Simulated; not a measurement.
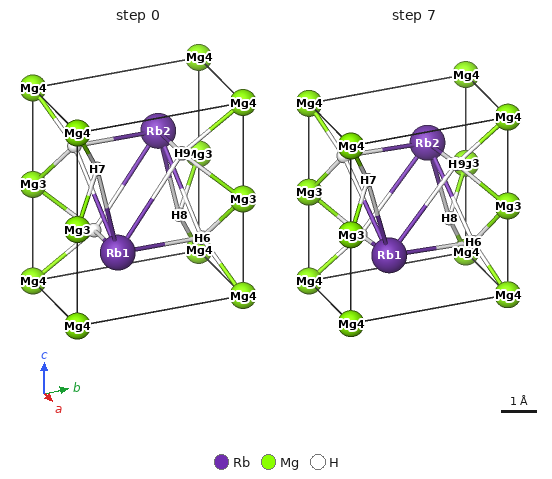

The structure of crystalline RbMgH$_{3}$ (built on the KVCl3-194 type type) before (left) and after (right) a relaxation, at one scale.

A ball-and-stick model of the cell of the calculation, seen slightly off an axis.

Method: DFT, PBEsol, plane waves, PAW. (plane-wave cutoff 420 eV; k-point mesh 6 × 6 × 6; occupations fermi dirac; smearing width 0.03 eV; no spin polarisation; cell and atoms relaxed; force threshold 0.01 eV/Å; at most 120 steps)

Describe what moved and what it gained.

The largest moves relative to the cell, 0.19 Å, are those of H atoms. Rb and Mg stay in place. The drawn cell changes as follows: a = b 6.332 → 5.991 Å (−5.4 %), c 5.640 → 5.190 Å (−8.0 %); the volume changes by −17.6 %. Near-neighbour distances that change, for instance: H–Mg 2.276 → 1.983 Å, Mg–Mg 2.820 → 2.595 Å, H–Rb 3.166 → 3.005 Å, H–Rb 3.383 → 3.252 Å. The space group stays P6_3/mmc (No. 194). The energy falls by 1.372 eV per cell of the calculation in 5 accepted moves (7 points after the start). Largest force component: 0.98 eV/Å at the start, 0.00036 eV/Å at the end. Pressure: −5.33 GPa at the start and 0.01 GPa at the end. At 2 points the geometry stayed and the basis and grid were re-selected for the new cell (energy shift of 6.8 meV per cell of the calculation at most each time).

Timing: the PBEsol relaxation behind this (10 atoms in its input) took 18 s of wall time on 4 threads of Arm Neoverse V1, with a peak memory of 0.59 GiB. Command: `dft run input.yaml --threads 4 --pin off --max-ram 4608MiB --backend cpu --events-out ev --progress --plain --runs-dir out`. The host was shared, and the program was a development build.
